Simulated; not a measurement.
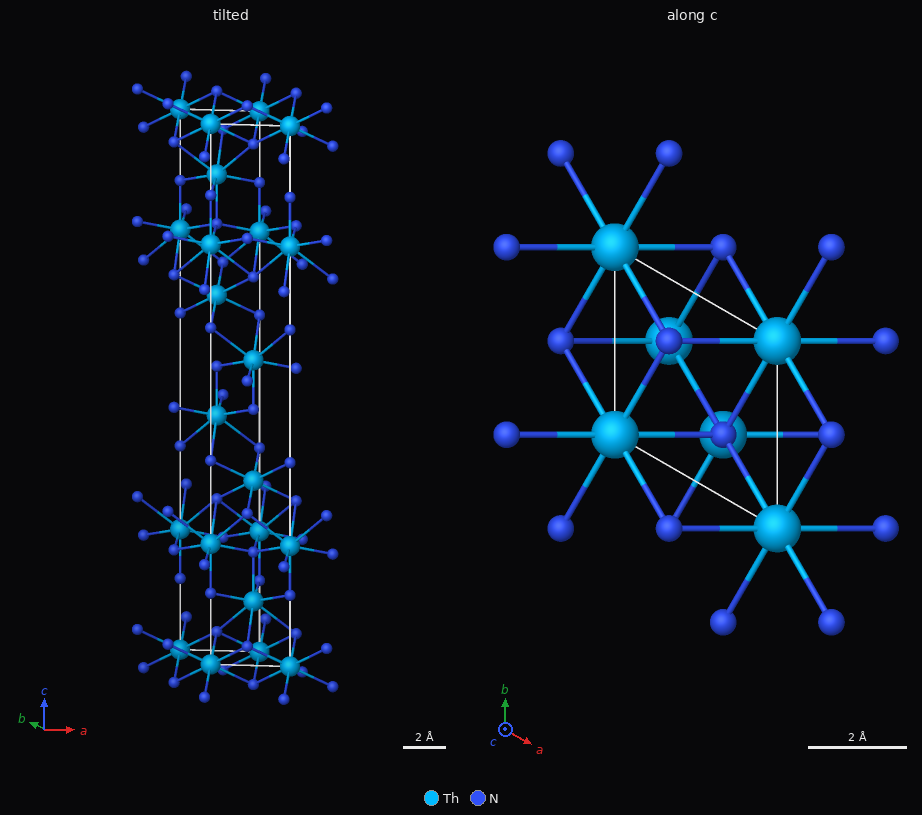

The image is a ball-and-stick drawing of a crystal, viewed slightly off an axis and along the c axis. The lines enclose the conventional unit cell; boundary atoms appear with their images. Some neighbours outside the box are added.

Th3N4, space group R-3m (No. 166), a = 3.84 Å, b = 3.84 Å, c = 26.47 Å, α = 90.00°, β = 90.00°, γ = 120.00°.

Electronic-structure method: DFT PBE, scalar-relativistic, plane waves, PAW. Parameters: plane-wave cutoff 420 eV, k-points about 0.24 Å⁻¹ apart, Gaussian smearing of 0.05 eV, no spin polarisation.

**Metal or not?**

A semiconductor at this level, with a gap of 1.39 eV on the k-mesh (the true edges may lie between mesh points, so the gap can be somewhat smaller).

Provenance: a structure type known for this compound. It was relaxed at fixed volume with the program, DFT PBE, scalar-relativistic, plane waves, PAW.

At this level of theory the cell isn't at rest (compressed, at 9 GPa), so its distances can differ from those at equilibrium, the more so the softer the solid.

Run time: a run of the PBE fixed-volume relaxation behind this (7 atoms in its input) took 26 s of wall time on 4 threads of Arm Neoverse V2. Launch command: `dft run input.yaml --threads 4 --pin off --max-ram 6144MiB --backend cpu --events-out ev --progress --plain --runs-dir out`. The host was shared with other jobs. The program was a development build.
